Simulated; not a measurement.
# Run report: Cu, geometry relaxation (part 2 of 2)

Continued. System: Cu (P6/mmm, 1 atom in the cell). Method: DFT, PBE, PAW with the program's default frozen-core files, scalar-relativistic, no spin polarisation; cutoff 420 eV, 17×17×16 k-mesh, Fermi–Dirac smearing of 0.05 eV. The structure was built on a prototype by a generator; it need not be a known phase. It belongs to a series of runs on one base structure; here: cell relaxed at zero pressure.

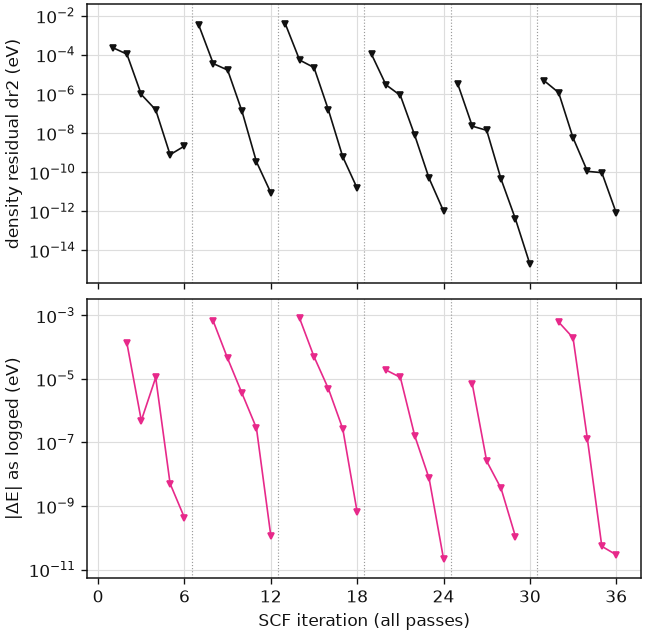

*Convergence of the self-consistent field: density residual dr2 and size of the energy change against the SCF iteration. The dotted lines part the SCF passes of the relaxation: geometry steps, rejected trials and re-solves on a re-selected basis.*

The 6 passes take 6 iterations each, 36 in all.

```
basis re-selected at this cell: Δ(F+E_penalty+E_count) = -3.403e-4 eV, ΔP = -0.019 GPa vs the last step (what re-selecting the basis moved, of the pressure what is left beyond the Pulay correction that the steps carried, after the strain that the cell walked since its last selection, with what the two solves' SCF thresholds leave and, on support functions, any second-order correction that the steps lacked; it is no measure of the basis error at this ecutwfc). The dense FFT grid was sized anew with the basis: this SCF ran on 18×18×18 points, the steps before it on 18×18×16, so part of this shift can come from that change (see relax.cell in the input reference). This SCF's stress stands 1.92e-2 GPa from its target on what of the cell is left free (relax.cell.stress_tol is 5.00e-2 GPa) and its largest allowed force component is 0.00e0 eV/Å (relax.f_tol is 5.00e-3 eV/Å): within both
SCF converged after 6 iterations
Free energy (F): -6624.910535 eV
Harris-Foulkes:  -6624.910535 eV  (|F-HF|=0.00e0)
Internal energy: -6624.908126 eV  (E = F + TS)
E sigma→0 (E₀):  -6624.909330 eV
Entropy (-TS):   -0.002409 eV (-2.409 meV/atom)
Fermi energy:    14.712772 eV
--- Per-component energies (eV) ---
  E_band       = -393.937343
  E_kinetic    = 299.789260
  E_local      = -4291.670929  (includes V_loc(G=0)·N_el)
  E_nonlocal   = 391.225324
  E_hartree    = 1887.951707
  E_xc         = -89.015316
  E_vxc        = -114.832108  (∫ρ·V_xc dr)
  E_paw        = -1664.225721  (= ΣΔE_a)
  E_vpaw       = -454.352510  (= ΣTr[D̂ρ^β])
  E_aug_tail   = 0.000268  (compensation charges beyond the density's cutoff)
  E_ewald      = -3158.962719
  E_smearing   = -0.002409  (= −TS)
  E_closure    = -0.000000  (closes the sum)
  Σ components = -6624.910535   (vs F -6624.910535, Δ=0.00e0)
--- Forces (eV/Å), atoms counted from 1 ---
  atom   1  Cu    -0.00000000     0.00000000     0.00000000
  max |Σ_I F_I| component: 4.11e-32 eV/Å
--- Stress (GPa, compression-positive) ---
       -0.018861       0.000000       0.000000
        0.000000      -0.018861       0.000000
        0.000000       0.000000      -0.019225
  P = ⅓ Tr σ = -0.0190 GPa (-0.190 kbar)
--- Band table (eV; the first three rows and the last of 297) ---
  k-point 0: bands = ["-97.6472", "-54.9756", "-54.9756", "-54.9387", "6.1062", "10.7398", "11.9686", "11.9686", "13.3061", "13.3061", "31.2317", "35.7048", "37.2181", "38.2168"]
  k-point 1: bands = ["-97.6468", "-54.9753", "-54.9753", "-54.9427", "6.2095", "10.7759", "11.9753", "11.9753", "13.2797", "13.2797", "29.8193", "37.2141", "37.3110", "38.3658"]
  k-point 2: bands = ["-97.6458", "-54.9744", "-54.9744", "-54.9541", "6.5149", "10.8819", "11.9942", "11.9942", "13.2050", "13.2050", "27.4006", "37.5887", "38.8081", "38.8081"]
  k-point 296: bands = ["-97.6228", "-55.0508", "-55.0374", "-55.0264", "11.0593", "11.3622", "11.9299", "12.2777", "13.6319", "22.4330", "22.9076", "24.4608", "26.7999", "27.7741"]
--- Relaxed structure (5 steps of the walk, 5 accepted, 1 SCFs on fresh bases) ---
  F+E_penalty+E_count = -6624.91053494 eV   max|allowed force component| = 0.000e0 eV/Å   (the final SCF, on the basis selected at the relaxed cell)
  cell:  # Å, volume = 13.0109 Å³
    - [2.489806585374495, -2.8973011177028985e-11, 0.0]
    - [-1.2449032926621562, 2.1562357534585876, 0.0]
    - [0.0, 0.0, 2.423518983491422]
  atoms:
    - { symbol: Cu, position: [0.0, 0.0, 0.0] }
```

### File rho_z.tsv
```
# z_ang	rho[e/angstrom^3]
# format = dft-planar-average/11
# lattice	2.489806585	-0.000000000	0.000000000
# lattice	-1.244903293	2.156235753	0.000000000
# lattice	0.000000000	0.000000000	2.423518983
# sites	1
# site	29	0.000000000	0.000000000	0.000000000
0.000000	4.955204e0
0.134640	4.277863e0
0.269280	2.833028e0
0.403920	1.564573e0
0.538560	8.117581e-1
0.673200	4.424248e-1
0.807840	2.745017e-1
0.942480	2.037880e-1
1.077120	1.745087e-1
1.211759	1.654987e-1
1.346399	1.745087e-1
1.481039	2.037880e-1
1.615679	2.745017e-1
1.750319	4.424248e-1
1.884959	8.117581e-1
2.019599	1.564573e0
2.154239	2.833028e0
2.288879	4.277863e0
```

### File v_z.tsv
```
# z_ang	v_es[eV]	v_tot[eV]
# format = dft-planar-average/11
# xc	pbe
# density_cutoff_ev	1680
# datasets	Cu=:simpson_from_first_knot:soft
# lattice	2.489806585	-0.000000000	0.000000000
# lattice	-1.244903293	2.156235753	0.000000000
# lattice	0.000000000	0.000000000	2.423518983
# sites	1
# site	29	0.000000000	0.000000000	0.000000000
0.000000	-3.691121e0	-1.842428e1
0.134640	-3.058563e0	-1.756541e1
0.269280	-1.160203e0	-1.503739e1
0.403920	1.944026e0	-1.102014e1
0.538560	5.938409e0	-5.976031e0
0.673200	1.006471e1	-7.718903e-1
0.807840	1.340392e1	3.525422e0
0.942480	1.543217e1	6.224018e0
1.077120	1.635306e1	7.368222e0
1.211759	1.662551e1	7.613959e0
1.346399	1.635306e1	7.368222e0
1.481039	1.543217e1	6.224018e0
1.615679	1.340392e1	3.525422e0
1.750319	1.006471e1	-7.718903e-1
1.884959	5.938409e0	-5.976031e0
2.019599	1.944026e0	-1.102014e1
2.154239	-1.160203e0	-1.503739e1
2.288879	-3.058563e0	-1.756541e1
```

### Trajectory as extended XYZ (Å, eV, eV/Å), 6 frames, from step=1 to step=6
```
1
Lattice="2.4807 0.0000 0.0000 -1.2404 2.1484 0.0000 0.0000 0.0000 2.3319" Properties=species:S:1:pos:R:3:forces:R:3 step=1 energy=-6624.89059 pressure_GPa=5.95
Cu    0.0000    0.0000    0.0000    0.0000   0.0000   0.0000
1
Lattice="2.4868 0.0000 0.0000 -1.2434 2.1536 0.0000 0.0000 0.0000 2.3676" Properties=species:S:1:pos:R:3:forces:R:3 step=2 energy=-6624.90359 pressure_GPa=3.09
Cu    0.0000    0.0000    0.0000    0.0000   0.0000   0.0000
1
Lattice="2.4906 0.0000 0.0000 -1.2453 2.1569 0.0000 0.0000 0.0000 2.4120" Properties=species:S:1:pos:R:3:forces:R:3 step=3 energy=-6624.90997 pressure_GPa=0.43
Cu    0.0000    0.0000    0.0000    0.0000   0.0000   0.0000
1
Lattice="2.4892 0.0000 0.0000 -1.2446 2.1557 0.0000 0.0000 0.0000 2.4235" Properties=species:S:1:pos:R:3:forces:R:3 step=4 energy=-6624.91020 pressure_GPa=0.06
Cu    0.0000    0.0000    0.0000    0.0000   0.0000   0.0000
1
Lattice="2.4898 0.0000 0.0000 -1.2449 2.1562 0.0000 0.0000 0.0000 2.4235" Properties=species:S:1:pos:R:3:forces:R:3 step=5 energy=-6624.91020 pressure_GPa=0.00
Cu    0.0000    0.0000    0.0000    0.0000   0.0000   0.0000
1
Lattice="2.4898 0.0000 0.0000 -1.2449 2.1562 0.0000 0.0000 0.0000 2.4235" Properties=species:S:1:pos:R:3:forces:R:3 step=6 energy=-6624.91053 pressure_GPa=-0.02
Cu    0.0000    0.0000    0.0000    0.0000   0.0000   0.0000
```

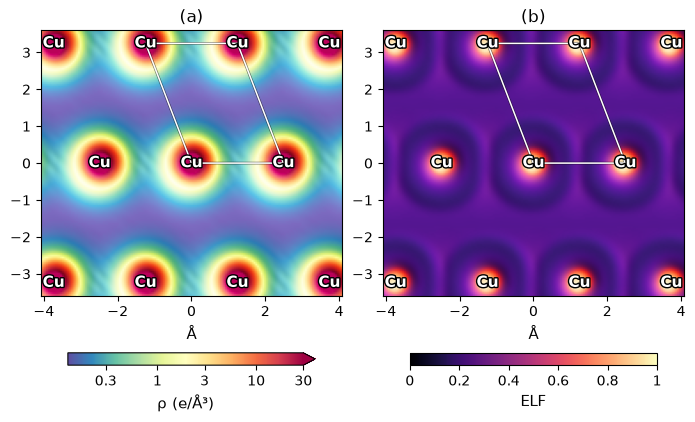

*(a) valence electron density; (b) ELF on the (011) plane of the conventional cell.*

Atoms in the plane: Cu. Cu–Cu (2.49 Å): ρ at the midpoint is about 0.29 e/Å³; the ELF is about 0.20 at the midpoint (no localised pair between them). Away from the nuclei the density in this plane falls to 0.12 e/Å³ at its lowest. The strong features right at Cu lie inside the PAW spheres (semicore, d or f shells) and say nothing about bonding. The plotted fields are those of the smooth pseudo-waves, so they aren't physical inside the PAW spheres.

The run was set up as follows.

### Input file
```yaml
crystal:
  lattice:
    - [2.4807381173, 0.0, 0.0]
    - [-1.2403690586, 2.1483822297, 0.0]
    - [0.0, 0.0, 2.3318938302]
  atoms:
    - { symbol: Cu, position: [0.0, 0.0, 0.0] }
kpoints:
  mp_grid: { grid: [17, 17, 16] }
scf:
  occupations: { method: fermi_dirac, width: 0.05 }
hamiltonian:
  xc: pbe
  pseudopotentials: { kind: paw }
output:
  forces: true
  stress: true
  write_density: true
  write_potential: true
  elf: true
  volumetric_format: npy
relax:
  f_tol: 0.005
  max_steps: 40
  cell: {}
```

Launched with:
```bash
dft run input.yaml --threads 1 --pin off --max-ram 2048MiB --backend cpu --events-out ev --progress --plain --runs-dir out
```

### Key numbers

- outcome: converged
- space group (tolerance 0.01 Å): P6/mmm (191)
- electrons treated: 19
- free energy: −6624.9105 eV
- Fermi energy: 14.713 eV
- pressure: −0.02 GPa
- final volume: 13.01 Å³
- largest force (length of the vector) at the end: under 0.001 eV/Å
- final cell: a = 2.490 Å, b = 2.490 Å, c = 2.424 Å, α = 90.00°, β = 90.00°, γ = 120.00°
- hardware: 1 thread of Arm Neoverse V1, 24 GiB of memory available, shared host
- wall time: 19 s
- peak memory: 0.34 GiB
